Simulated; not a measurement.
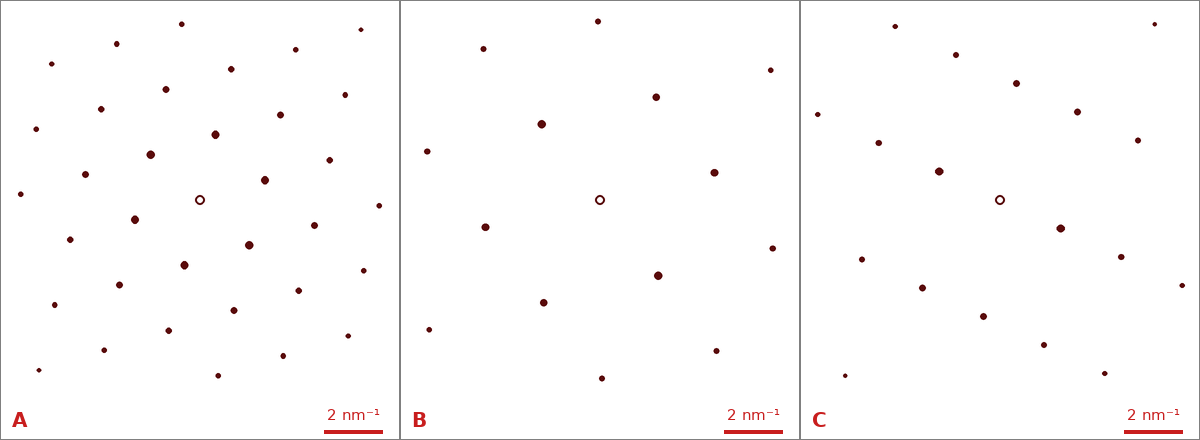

Computed electron diffraction patterns, 200 kV, single scattering only, B = 0.5 Å².

All three come from Cs, space group R-3m (No. 166), a = 8.42 Å, c = 5.25 Å (hexagonal axes). Structure: coordinates from a relaxation with the program, DFT PBEsol, scalar-relativistic, plane waves, PAW; the starting structure was generated, so it need not be a known form of this composition.

| atom | site | symmetry | x | y | z |
| --- | --- | --- | --- | --- | --- |
| Cs | 3b | -3m | 0.0000 | 0.0000 | 0.5000 |

Q: Assign the zone axes [101], [102], [211] to A, B and C.

A: A is [211]: centred rectangular net of -1 1 1 at d = 4.26 Å and 0 -1 1 at d = 4.26 Å, at 60.8°. B is [102]: oblique net of -2 0 1 at d = 2.99 Å and -2 3 1 at d = 2.44 Å, at 66.3°. C is [101]: oblique net of -1 1 1 at d = 4.26 Å and -1 -2 1 at d = 2.44 Å, at 73.8°.

The PBEsol cell relaxation behind this took 2.5 min on one thread (processor not recorded). The program was a development build.
